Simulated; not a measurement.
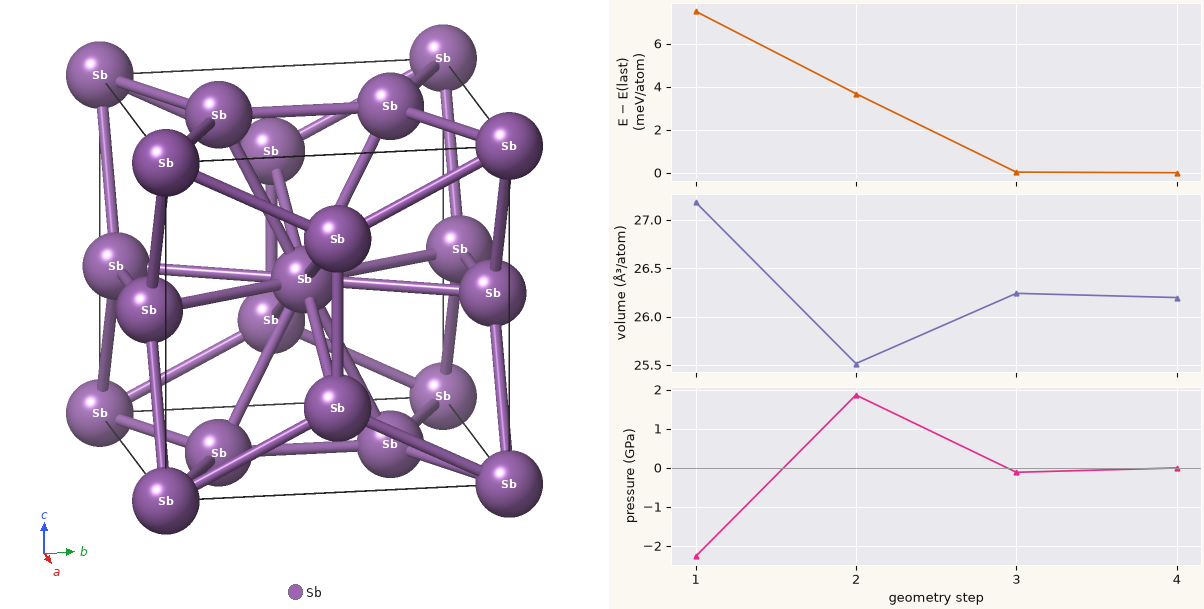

Beside the plot: the structure at the start.

History of a geometry optimisation. Sb (Pm-3n, 8 atoms in the cell); the program, DFT, LDA (PW92), plane waves (420 eV) with PAW, scalar-relativistic; 4×4×4 k-mesh, Fermi–Dirac smearing of 0.1 eV. Atoms and cell relax. A closing SCF on a freshly chosen basis isn't drawn.

The optimisation met its thresholds at geometry 4, counting the start as the first. The energy fell by about 7.5 meV/atom from the first step to the last. All forces vanish by symmetry, so only the cell moves. The volume shrinks from 27.2 to 26.2 Å³ per atom (−4 %), overshooting to 25.5 at step 2, as the pressure goes from −2.3 GPa to about 0 GPa.

Run time: the run behind this (8 atoms in its input) needed 38 s of wall time on 2 threads (processor not recorded). The program was a development build.
